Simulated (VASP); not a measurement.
**Geometry relaxation, with input and output: GaSb (part 1 of 3)**

GaSb (Imm2, 4 atoms in the cell), computed with Kohn-Sham DFT of a periodic cell, LDA, VASP PAW LDA potentials, recommended, no spin polarisation (VASP 6.6.1).

The structure was built on a prototype by a generator; it need not be a known phase.

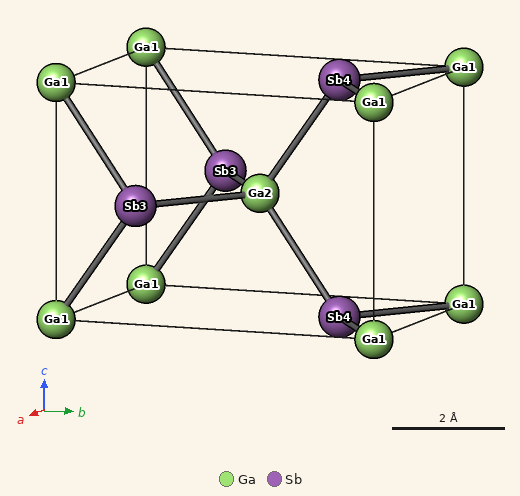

*The starting structure (ball-and-stick view of the cell of the calculation, seen slightly off an axis; atoms are numbered from 1 in the order of the input).*

Near neighbours in the crystal (not all of them lie inside the picture): Ga has 4 Sb at 2.65 to 2.67 Å; Sb has 4 Ga at 2.65 to 2.67 Å.

**Results in brief**

| quantity | value |
| --- | --- |
| outcome | converged |
| space group (tolerance 0.01 Å) | Imm2 (44) |
| electrons treated | 36 |
| free energy | −17.3138 eV |
| Fermi energy | 4.822 eV |
| gap on the k-point mesh | 0.09 eV |
| pressure | −1.28 GPa |
| final volume | 113.91 Å³ |
| largest force (length of the vector) at the end | 0.001 eV/Å |
| final cell | a = 4.357 Å, b = 6.161 Å, c = 4.244 Å, α = 90.00°, β = 90.00°, γ = 90.00° |
| hardware | 1 thread of Intel Xeon (Granite Rapids), 176 GiB of memory available, shared host |
| wall time | 2.5 min |
| peak memory | 0.3 GiB |

**INCAR**
```
SYSTEM = GaSb
PREC = Accurate
ENCUT = 600
EDIFF = 1E-7
ISMEAR = 0
SIGMA = 0.02
LREAL = .FALSE.
LASPH = .TRUE.
NELM = 80
ALGO = Normal
ISIF = 3
LWAVE = .FALSE.
LCHARG = .FALSE.
GGA = CA
IBRION = 2
NSW = 60
EDIFFG = -0.005
LATTICE_CONSTRAINTS = .FALSE. .FALSE. .TRUE.
```

**KPOINTS**
```
Automatic mesh
0
G
  7 5 7
  0 0 0
```

**POSCAR**
```
GaSb
1.0
    4.3565735925      0.0000000000      0.0000000000
    0.0000000000      6.1611254600      0.0000000000
    0.0000000000      0.0000000000      4.3194543871
Ga Sb
2 2
Direct
    0.0000000000      0.0000000000      0.0000000000
    0.5000000000      0.5000000000      0.5000000000
    0.0000000000      0.2500000000      0.5000000000
    0.5000000000      0.7500000000      0.0000000000
```

Launch command:
```bash
cat potpaw_LDA.64/Ga_d/POTCAR potpaw_LDA.64/Sb/POTCAR > POTCAR
mpirun -np 1 vasp_std > vasp.out
```

**OSZICAR**
```
N       E                     dE             d eps       ncg     rms          rms(c)
DAV:   1     0.234481271941E+03    0.23448E+03   -0.18164E+04  2136   0.222E+03
DAV:   2     0.719129179838E+01   -0.22729E+03   -0.22332E+03  2342   0.464E+02
DAV:   3    -0.168250200786E+02   -0.24016E+02   -0.23534E+02  2484   0.125E+02
DAV:   4    -0.175163135901E+02   -0.69129E+00   -0.69028E+00  2484   0.231E+01
DAV:   5    -0.175353776849E+02   -0.19064E-01   -0.19058E-01  2748   0.354E+00    0.463E+00
DAV:   6    -0.173692818337E+02    0.16610E+00   -0.18908E-01  2996   0.603E+00    0.264E+00
DAV:   7    -0.173023153668E+02    0.66966E-01   -0.12618E-01  2358   0.244E+00    0.369E-01
DAV:   8    -0.173020464704E+02    0.26890E-03   -0.15149E-02  2484   0.163E+00    0.928E-02
DAV:   9    -0.173021538221E+02   -0.10735E-03   -0.11209E-03  2512   0.328E-01    0.314E-02
DAV:  10    -0.173021606688E+02   -0.68468E-05   -0.89393E-05  2490   0.122E-01    0.147E-02
DAV:  11    -0.173021679831E+02   -0.73143E-05   -0.21673E-05  2802   0.299E-02    0.459E-03
DAV:  12    -0.173021678687E+02    0.11446E-06   -0.20122E-06  2058   0.906E-03    0.186E-03
DAV:  13    -0.173021678413E+02    0.27323E-07   -0.28976E-07  1806   0.774E-03
   1 F= -.17302168E+02 E0= -.17302126E+02  d E =-.173022E+02
       N       E                     dE             d eps       ncg     rms          rms(c)
DAV:   1    -0.174002954234E+02   -0.98128E-01   -0.15323E+00  2654   0.150E+01    0.177E+00
DAV:   2    -0.173358683231E+02    0.64427E-01   -0.21751E-01  2668   0.732E+00    0.877E-01
DAV:   3    -0.173129586894E+02    0.22910E-01   -0.30377E-02  2934   0.185E+00    0.210E-01
DAV:   4    -0.173117077683E+02    0.12509E-02   -0.62165E-03  2382   0.809E-01    0.641E-02
DAV:   5    -0.173116423719E+02    0.65396E-04   -0.68494E-04  2486   0.253E-01    0.140E-02
DAV:   6    -0.173116392980E+02    0.30739E-05   -0.58656E-05  2458   0.960E-02    0.643E-03
DAV:   7    -0.173116391334E+02    0.16467E-06   -0.87220E-06  3174   0.242E-02    0.369E-03
DAV:   8    -0.173116390279E+02    0.10547E-06   -0.88395E-07  2370   0.953E-03    0.745E-04
DAV:   9    -0.173116390147E+02    0.13194E-07   -0.94821E-08  1322   0.433E-03
   2 F= -.17311639E+02 E0= -.17311638E+02  d E =-.947117E-02
       N       E                     dE             d eps       ncg     rms          rms(c)
DAV:   1    -0.173136774002E+02   -0.20384E-02   -0.32730E-02  2640   0.223E+00    0.256E-01
DAV:   2    -0.173123232395E+02    0.13542E-02   -0.46011E-03  2674   0.109E+00    0.128E-01
DAV:   3    -0.173118243252E+02    0.49891E-03   -0.68898E-04  2890   0.325E-01    0.294E-02
DAV:   4    -0.173118023831E+02    0.21942E-04   -0.17949E-04  2346   0.130E-01    0.898E-03
DAV:   5    -0.173118009460E+02    0.14370E-05   -0.15375E-05  2446   0.358E-02    0.208E-03
DAV:   6    -0.173118008651E+02    0.80876E-07   -0.11956E-06  2436   0.129E-02    0.909E-04
DAV:   7    -0.173118008611E+02    0.40509E-08   -0.14619E-07  1318   0.376E-03
   3 F= -.17311801E+02 E0= -.17311800E+02  d E =-.963302E-02
       N       E                     dE             d eps       ncg     rms          rms(c)
DAV:   1    -0.173136822782E+02   -0.18814E-02   -0.36884E-01  2406   0.429E+00    0.173E-01
DAV:   2    -0.173139490282E+02   -0.26675E-03   -0.10188E-02  3098   0.988E-01    0.921E-02
DAV:   3    -0.173137257598E+02    0.22327E-03   -0.68313E-04  2736   0.317E-01    0.183E-02
DAV:   4    -0.173137200755E+02    0.56843E-05   -0.14040E-04  2232   0.142E-01    0.816E-03
DAV:   5    -0.173137190441E+02    0.10314E-05   -0.62372E-06  2932   0.238E-02    0.407E-03
DAV:   6    -0.173137186951E+02    0.34898E-06   -0.17834E-06  2360   0.139E-02    0.127E-03
DAV:   7    -0.173137186598E+02    0.35329E-07   -0.24606E-07  1356   0.719E-03
   4 F= -.17313719E+02 E0= -.17313718E+02  d E =-.191780E-02
       N       E                     dE             d eps       ncg     rms          rms(c)
DAV:   1    -0.173138114049E+02   -0.92710E-04   -0.30601E-02  2406   0.124E+00    0.502E-02
DAV:   2    -0.173138322798E+02   -0.20875E-04   -0.84501E-04  2950   0.287E-01    0.263E-02
DAV:   3    -0.173138145868E+02    0.17693E-04   -0.60726E-05  2796   0.888E-02    0.528E-03
DAV:   4    -0.173138141416E+02    0.44521E-06   -0.10985E-05  2244   0.389E-02    0.236E-03
DAV:   5    -0.173138140653E+02    0.76321E-07   -0.49048E-07  2566   0.687E-03
   5 F= -.17313814E+02 E0= -.17313814E+02  d E =-.201320E-02
```

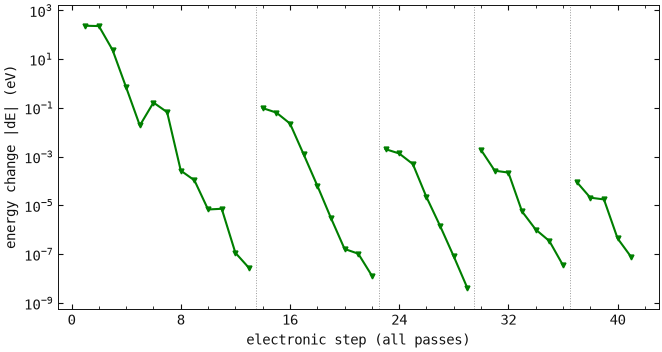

*Convergence of the self-consistent field: energy change |dE| against the electronic step. Each stretch between dotted lines is the SCF of one geometry step of a relaxation.*

The 5 ionic steps take 5 to 13 electronic steps each. The density is held fixed in the first few steps, and dE rises again when its update begins.

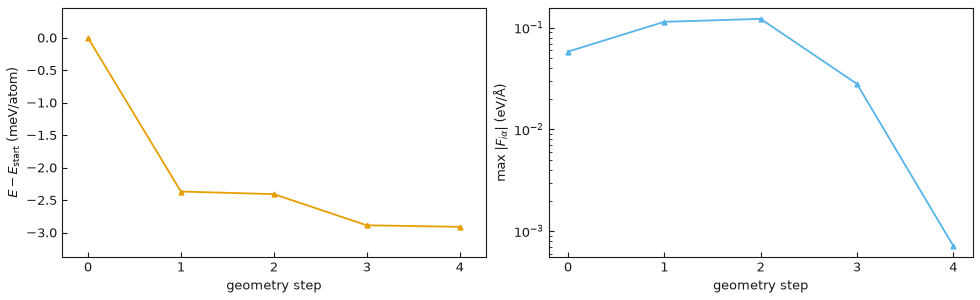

*Progress of the relaxation, step by step (steps are counted from 0).*

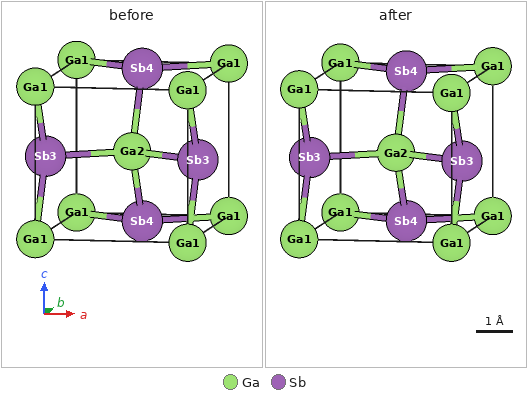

*Before (left) and after (right) the relaxation, at one scale (ball-and-stick view of the cell of the calculation, seen slightly off an axis).*

The energy falls by 2.9 meV per atom in 4 geometry steps. Largest force component: 0.058 eV/Å at the start, 0.00072 eV/Å at the end. The largest moves relative to the cell, 0.012 Å, are those of Ga1, Ga2, Sb3 and Sb4. By element the largest moves are Ga 0.012 Å, Sb 0.012 Å. The drawn cell changes as follows: a stays at 4.357 Å, b stays at 6.161 Å, c 4.319 → 4.244 Å (−1.8 %); the volume changes by −1.8 %. Distances before and after: Ga1–Sb3 2.653 → 2.636 Å, Ga1–Sb4 2.668 → 2.654 Å. The space group stays Imm2 (No. 44). (Atoms are counted from 1 in the order of the input.)

**Parts of OUTCAR**
```
SYSTEM = GaSb
   PREC = Accurate
   ENCUT = 600
   EDIFF = 1E-7
   ISMEAR = 0
   LREAL = .FALSE.
   LASPH = .TRUE.
   NELM = 80
   ISIF = 3
   GGA = CA
   IBRION = 2
   NSW = 60
   EDIFFG = -0.005

 ion  position               nearest neighbor table
   1  0.000  0.000  0.000-   3 2.65   3 2.65   4 2.67   4 2.67
   2  0.500  0.500  0.500-   4 2.65   4 2.65   3 2.67   3 2.67
   3  0.000  0.250  0.500-   1 2.65   1 2.65   2 2.67   2 2.67
   4  0.500  0.750  0.000-   2 2.65   2 2.65   1 2.67   1 2.67

  LATTYP: Found a simple orthorhombic cell.
 ALAT       =     4.3194543871
 B/A-ratio  =     1.0085934940
 C/A-ratio  =     1.4263665982

  Lattice vectors:

 A1 = (   0.0000000000,   0.0000000000,   4.3194543871)
 A2 = (   4.3565735925,   0.0000000000,   0.0000000000)
 A3 = (   0.0000000000,   6.1611254600,   0.0000000000)

Analysis of symmetry for initial positions (statically):
=====================================================================
 Subroutine PRICEL returns following result:

  LATTYP: Found a body centered orthorhombic cell.
 ALAT       =     4.3194543871
 B/A-ratio  =     1.0085934940
 C/A-ratio  =     1.4263665982

  Lattice vectors:

 A1 = (  -2.1782867963,  -3.0805627300,  -2.1597271936)
 A2 = (   2.1782867963,  -3.0805627300,   2.1597271936)
 A3 = (  -2.1782867963,   3.0805627300,   2.1597271936)

   2 primitive cells build up your supercell.

 Routine SETGRP: Setting up the symmetry group for a
 simple orthorhombic supercell.

 Subroutine GETGRP returns: Found  4 space group operations
 (whereof  4 operations were pure point group operations)
 out of a pool of  8 trial point group operations.

The static configuration has the point symmetry C_2v.

Analysis of symmetry for dynamics (positions and initial velocities):
=====================================================================
 Subroutine PRICEL returns following result:

  LATTYP: Found a body centered orthorhombic cell.
 ALAT       =     4.3194543871
 B/A-ratio  =     1.0085934940
 C/A-ratio  =     1.4263665982

  Lattice vectors:

 A1 = (  -2.1782867963,  -3.0805627300,  -2.1597271936)
 A2 = (   2.1782867963,  -3.0805627300,   2.1597271936)
 A3 = (  -2.1782867963,   3.0805627300,   2.1597271936)

   2 primitive cells build up your supercell.

 Routine SETGRP: Setting up the symmetry group for a
 simple orthorhombic supercell.

 Subroutine GETGRP returns: Found  4 space group operations
 (whereof  4 operations were pure point group operations)
 out of a pool of  8 trial point group operations.

The dynamic configuration has the point symmetry C_2v.

 Subroutine INISYM returns: Found  4 space group operations
 (whereof  4 operations are pure point group operations),
 and found     2 'primitive' translations

----------------------------------------------------------------------------------------

                                     Primitive cell

  volume of cell :      57.9701

  direct lattice vectors                    reciprocal lattice vectors
    -2.178286796 -3.080562730 -2.159727194    -0.229538186 -0.162308008  0.000000000
     2.178286796 -3.080562730  2.159727194    -0.000000000 -0.162308008  0.231510721
    -2.178286796  3.080562730  2.159727194    -0.229538186  0.000000000  0.231510721

  length of vectors
     4.347323504  4.347323504  4.347323504     0.281125716  0.282738578  0.326013792

  position of ions in fractional coordinates (direct lattice)
     0.000000000  0.000000000  0.000000000
     0.750000000  0.250000000  0.500000000

  ion indices of the primitive-cell ions
   primitive index   ion index
                 1           1
                 2           3

----------------------------------------------------------------------------------------

 KPOINTS: Automatic mesh

Automatic generation of k-mesh.
 Grid dimensions read from file:
 generate k-points for:    7    5    7

 Generating k-lattice:

  Cartesian coordinates                     Fractional coordinates (reciprocal lattice)
     0.032791169  0.000000000  0.000000000     0.142857143  0.000000000  0.000000000
     0.000000000  0.032461602  0.000000000     0.000000000  0.200000000  0.000000000
     0.000000000  0.000000000  0.033072960     0.000000000  0.000000000  0.142857143

  Length of vectors
     0.032791169  0.032461602  0.033072960

  Shift w.r.t. Gamma in fractional coordinates (k-lattice)
     0.000000000  0.000000000  0.000000000

 Subroutine IBZKPT returns following result:
 ===========================================

 Found     48 irreducible k-points:

 Following reciprocal coordinates:
            Coordinates               Weight
  0.000000  0.000000  0.000000      1.000000
  0.142857  0.000000  0.000000      2.000000
  0.285714  0.000000  0.000000      2.000000
  0.428571  0.000000  0.000000      2.000000
  0.000000  0.200000  0.000000      2.000000
  0.142857  0.200000  0.000000      4.000000
  0.285714  0.200000  0.000000      4.000000
  0.428571  0.200000  0.000000      4.000000
  0.000000  0.400000  0.000000      2.000000
  0.142857  0.400000  0.000000      4.000000
  0.285714  0.400000  0.000000      4.000000
  0.428571  0.400000  0.000000      4.000000
  0.000000  0.000000  0.142857      2.000000
  0.142857  0.000000  0.142857      4.000000
  0.285714  0.000000  0.142857      4.000000
  0.428571  0.000000  0.142857      4.000000
  0.000000  0.200000  0.142857      4.000000
  0.142857  0.200000  0.142857      8.000000
  0.285714  0.200000  0.142857      8.000000
  0.428571  0.200000  0.142857      8.000000
  0.000000  0.400000  0.142857      4.000000
  0.142857  0.400000  0.142857      8.000000
  0.285714  0.400000  0.142857      8.000000
  0.428571  0.400000  0.142857      8.000000
 [... further k-points ...]
```
